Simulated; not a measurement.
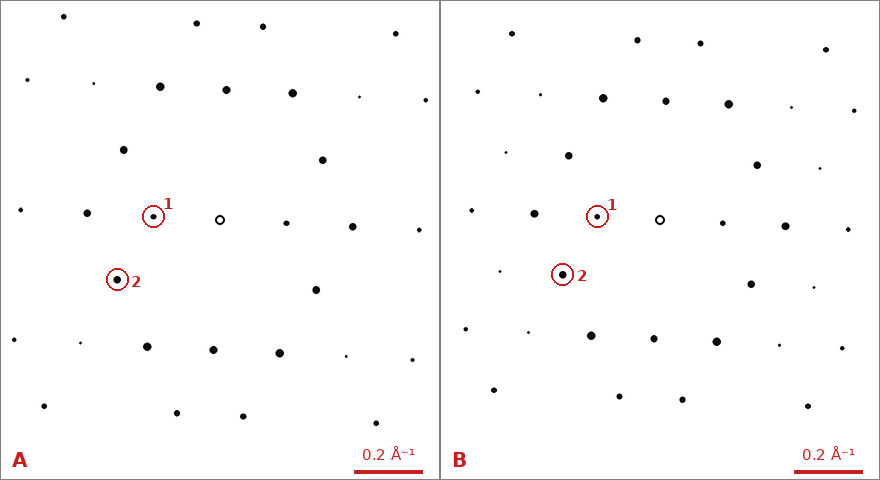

Kinematic electron diffraction patterns (300 kV, B = 0.5 Å², same scale) along [010] of the run's own cell, for the start and the end of one relaxation of Yb2Pb with DFT, PAW plane waves, r2scan. k mesh 5×5×5. The start is a generated model structure, and the relaxation ends in the nearest stationary point of its symmetry, not necessarily the ground state. Spot 1 is 0 0 -1 and spot 2 is -1 0 -1 in both.

Start structure:

```
CELL_PARAMETERS angstrom
-3.60675 3.60675 3.03483
3.60675 -3.60675 3.03483
3.60675 3.60675 -3.03483
ATOMIC_POSITIONS crystal
Yb 0.66610 0.16610 0.83220
Yb 0.16610 0.33390 0.50000
Yb 0.33390 0.83390 0.16780
Yb 0.83390 0.66610 0.50000
Pb 0.25000 0.25000 0.00000
Pb 0.75000 0.75000 0.00000
```

Which pattern belongs to the start structure, and which to the relaxed one?

A is the start: its cell gives d(1) = 5.101 Å, d(2) = 2.849 Å and an angle of 33.1°. B is the relaxed structure, with d(1) = 5.395 Å (+5.8 %), d(2) = 3.042 Å (+6.8 %) and 32.2°.

What did the relaxation do to the structure and the energy?

The volume changed by +23.8 % to 32.59 Å³ an atom; with the mean shift removed, the atoms moved by up to 0.08 Å relative to the cell; the space group stayed I4/mcm (No. 140); the free energy fell by 210 meV an atom. Relaxed cell: a = 6.355 Å, b = 6.355 Å, c = 6.355 Å, α = 106.21°, β = 106.21°, γ = 116.20°.

The run behind this (6 atoms in its input) needed 3.4 min of wall time on 2 threads of Arm Neoverse V2, with a peak memory of 1.1 GiB. The command was `dft run input.yaml --threads 2 --pin off --max-ram 2560MiB --backend cpu --events-out ev --progress --plain --runs-dir out`. The host was shared, so the time is rough. The program was a development build.
